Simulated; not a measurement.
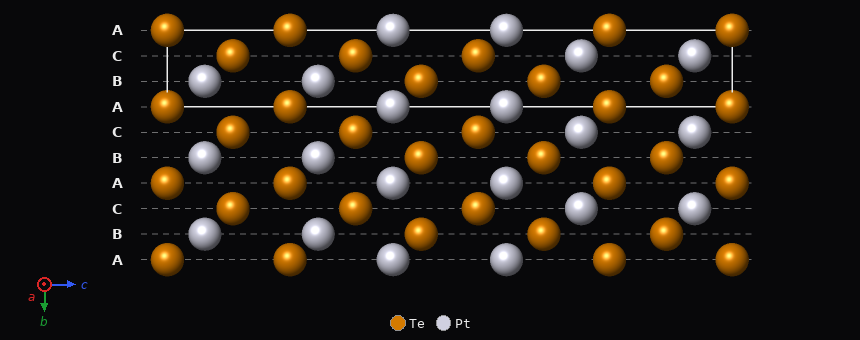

Projection along an edge of the hexagonal mesh, stacking direction c to the right. The dashed lines mark the three columns A (0, 0), B (1/3, 2/3) and C (2/3, 1/3). The sequence starts with the first layer at or above the cell's origin.

System Te3Pt2; source of the atomic positions: the geometry relaxed with DFT PBE, scalar-relativistic, plane waves, PAW; the starting structure was generated, so it need not be a known form of this composition.

> Read off the stacking sequence over one period.

Te(A) – Pt(B) – Te(C) – Te(A) – Pt(B) – Te(C) – Pt(A) – Te(B) – Te(C) – Pt(A) – Te(B) – Pt(C) – Te(A) – Te(B) – Pt(C) (15 layers in 25.81 Å).

> How are the Te layers alone stacked?

Te layers alone: ACACBCBAB, a mixed type, (chh) in Jagodzinski's notation.

> Which positions between or in the Te layers do the other atoms fill?

Pt: six octahedral sites in each hexagonal cell. Three of the nine gaps between Te layers are empty, 2.61 Å wide.

Heights of the layers:

```csv
layer,atoms (column),height (Å),to next (Å)
1,Te(A),0.00,1.71
2,Pt(B),1.71,1.29
3,Te(C),3.00,2.61
4,Te(A),5.61,1.29
5,Pt(B),6.89,1.71
6,Te(C),8.60,1.71
7,Pt(A),10.32,1.29
8,Te(B),11.60,2.61
9,Te(C),14.21,1.29
10,Pt(A),15.50,1.71
11,Te(B),17.21,1.71
12,Pt(C),18.92,1.29
13,Te(A),20.21,2.61
14,Te(B),22.82,1.29
15,Pt(C),24.10,1.71
```

The PBE cell relaxation behind this (5 atoms in its input) took 4.4 min on one thread (processor not recorded). The program was a development build.
